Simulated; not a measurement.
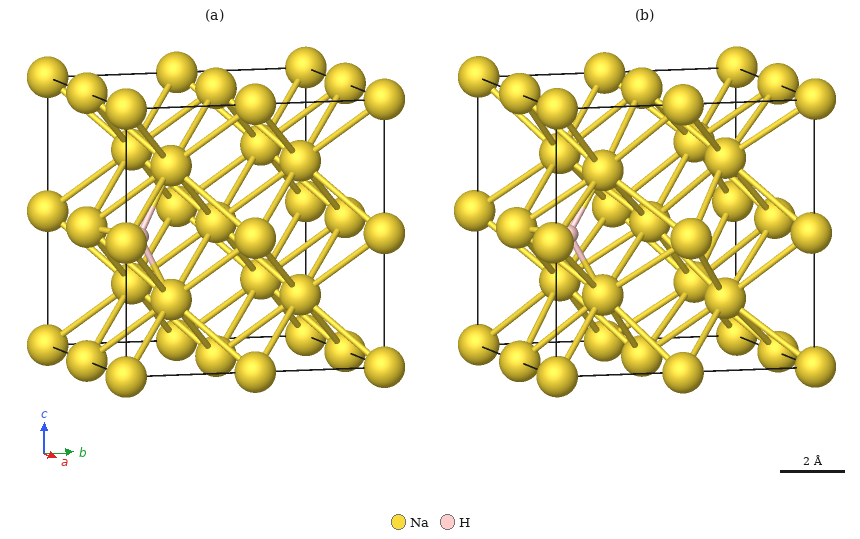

The structure of a defect cell of composition Na$_{16}$H before (left) and after (right) a relaxation, at one scale.

A ball-and-stick model of the cell of the calculation, seen slightly off an axis.

It is an interstitial H in bcc Na. The run was meant to prepare an end point of a later path (interstitial hop) calculation, from a guessed geometry; whether the relaxed structure still is that end point isn't judged here.

The calculation used DFT PBE, scalar-relativistic, plane waves, PAW. Settings: plane-wave cutoff 420 eV; k-point mesh 2 × 2 × 2; occupations gaussian; smearing width 0.15 eV; no spin polarisation; atoms relaxed in a fixed cell; force threshold 0.03 eV/Å; at most 60 steps.

What changed between the two?

Answer. After 4 geometry steps the energy has fallen by 38.3 meV per cell of the calculation. The largest force component goes from 0.12 to 0.0037 eV/Å. The largest moves, 0.19 Å, are those of Na atoms. By element the largest moves are Na 0.19 Å, H 0.08 Å. The cell doesn't change. Near-neighbour distances that change, for instance: H–Na 2.432 → 2.260 Å, H–Na 2.384 → 2.260 Å, Na–Na 3.663 → 3.563 Å, Na–Na 3.663 → 3.608 Å. Among the angles between lasting bonds that change: Na–H–Na 127.8° → 121.1°, Na–H–Na 99.0° → 104.0°, Na–H–Na 125.8° → 120.9°. Cost: 29 s on 2 threads of Arm Neoverse V2, with other jobs on the host, peak memory 0.97 GiB.

Limits of the set-up: the k-point mesh may be coarse for a cell with partly filled bands; the periodic images lie only 8.5 Å apart, so the values are limited by the cell's size.
